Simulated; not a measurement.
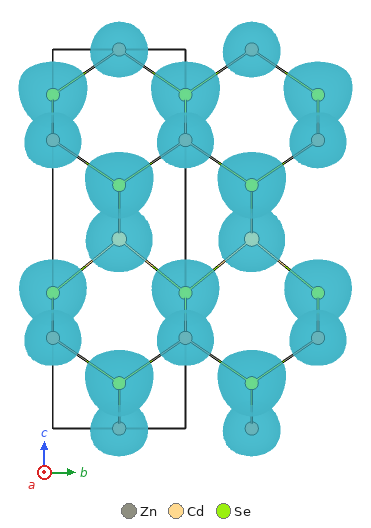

*Zn₃CdSe₄. Isosurface of the valence electron density at 0.5 e/Å³ (cyan), seen along the a axis. Sticks mark near contacts.*

Space group P-4m2; a structure generated by program, which may or may not match a known phase.

Theory: DFT PBE, scalar-relativistic, plane waves, PAW.

Core electrons are frozen (PAW), and the valence fields are smoothed inside the atomic spheres.

```xyz
8
Lattice="4.1199 0.0000 0.0000 0.0000 4.1199 0.0000 0.0000 0.0000 11.7789" Properties=species:S:1:pos:R:3 pbc="T T T"
Zn    0.0000    0.0000    8.9633
Zn    2.0600    2.0600    0.0000
Zn    0.0000    0.0000    2.8156
Cd    2.0600    2.0600    5.8894
Se    2.0600    0.0000   10.3716
Se    0.0000    2.0600    1.4073
Se    2.0600    0.0000    4.2128
Se    0.0000    2.0600    7.5661
```

Which contacts does the surface bridge?

Answer. At this value the density breaks into separate islands; it holds about 80 % of the electrons treated as valence (semicore included). It bridges none of the near contacts. It is pinched off along the sampled Zn–Se (2.49 Å) and Cd–Se (2.66 Å) contacts. On the grid the lowest density along these lines, outside the cores, is 0.4 e/Å³ (Zn–Se, 2.49 Å) and 0.37 e/Å³ (Cd–Se, 2.66 Å).

Run time: the PBE cell relaxation behind this (8 atoms in its input) took 6 min of wall time on one thread of Arm Neoverse V2, with a peak memory of 0.73 GiB. Launch command: `dft run input.yaml --threads 1 --pin off --max-ram 2560MiB --backend cpu --events-out ev --progress --plain --runs-dir out`. The host was shared with other jobs. The program was a development build.
